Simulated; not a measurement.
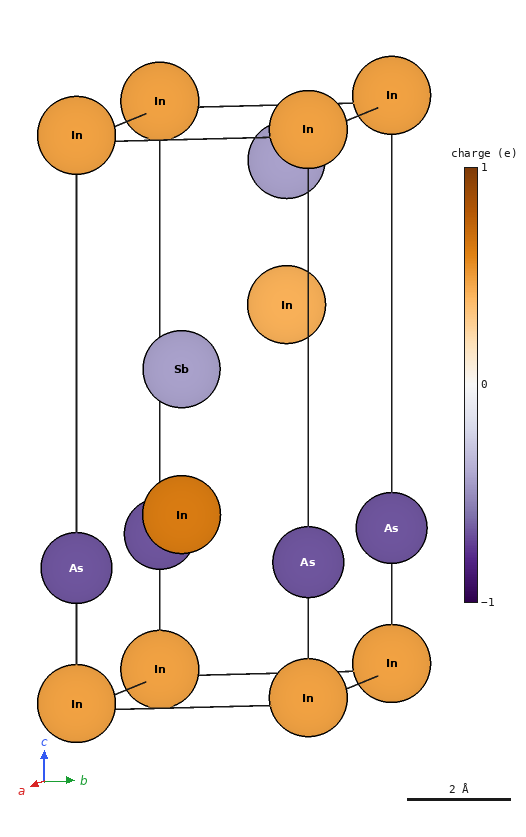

Crystal structure, spheres-only style, seen slightly off an axis. The wireframe shows the simulation cell. The atoms of this In$_{3}$Sb$_{2}$As cell are coloured by their Bader charge.

Level of theory: DFT PBEsol, scalar-relativistic, plane waves, PAW. Settings were cutoff 420 eV, the zone sampled with 12×12×4 points, Gaussian smearing of 0.1 eV, no spin polarisation.

Summarise the charge transfer.

Most positive: In; most negative: As. Charges: about In +0.4 to +0.6 e; Sb -0.4 e; As -0.7 e.

Source of the structure: a structure type filled with these elements by a generator (whether the compound takes this form wasn't checked). Earlier steps of the study, as a rule a relaxation of our own, may have changed the cell and positions, so they can lie some per cent off the listed ones. It was run through an electronic-structure code as a DFT input.

The PBEsol single point behind this (6 atoms in its input) took 6.9 min of wall time on one thread of Arm Neoverse V1, with a peak memory of 1.2 GiB. The host was shared with other jobs. The program was a development build.
